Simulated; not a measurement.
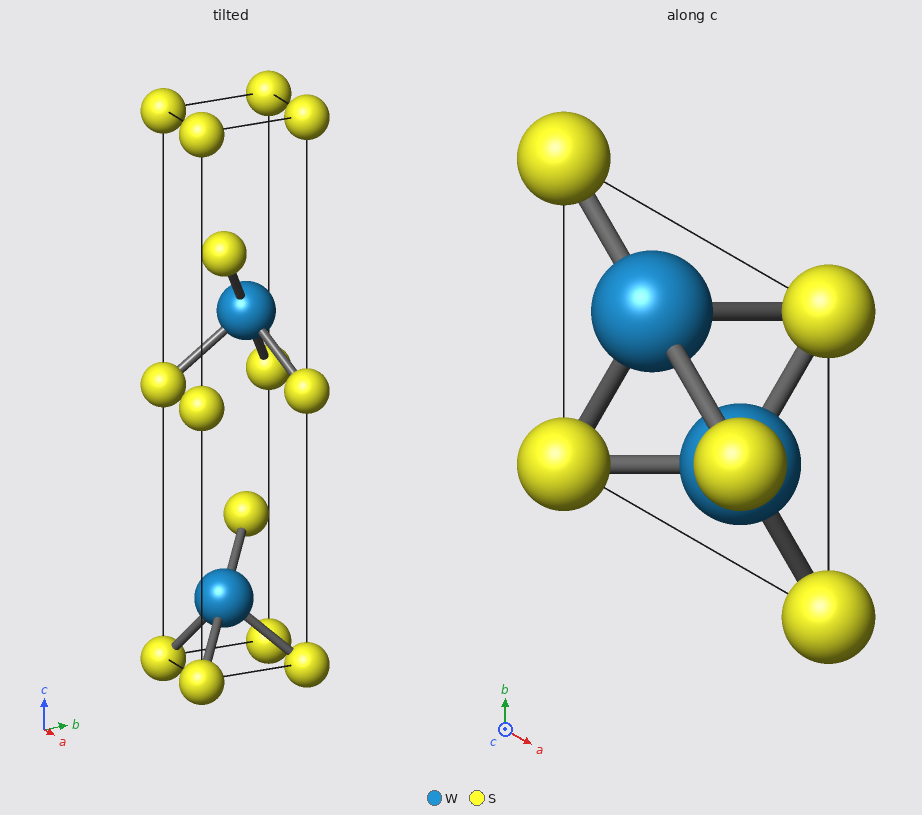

Ball-and-stick drawing of the structure, looking slightly off an axis and along the c axis. The conventional unit cell is outlined; an atom on or near a face, edge or corner is repeated at each equivalent position.

WS2, space group P6_3mc (No. 186), a = 3.22 Å, b = 3.22 Å, c = 12.02 Å, α = 90.00°, β = 90.00°, γ = 120.00°.

Run with DFT, r2SCAN+rVV10, plane waves, PAW and these settings: wavefunction cutoff 500 eV, the zone sampled with 12×12×4 points, Fermi-Dirac smearing of 0.03 eV, no spin polarisation.

**What does the calculation say: metal or gapped?**

No gap: in this calculation bands cross the Fermi level.

**Under what pressure is the structure?**

The computed pressure is 0.0 GPa, close to zero.

Starting structure: a structure type filled with these elements by a generator (whether the compound takes this form wasn't checked). Earlier steps of the study may have refined or changed the cell and positions. A calculation with the program used it as input.

Timing: the r2SCAN+rVV10 single point behind this (6 atoms in its input) took 62 s of wall time on 2 threads of Intel Xeon at 2.5 GHz (Skylake/Cascade Lake), with a peak memory of 0.74 GiB. The host was shared, so the time is rough. The program was a development build.
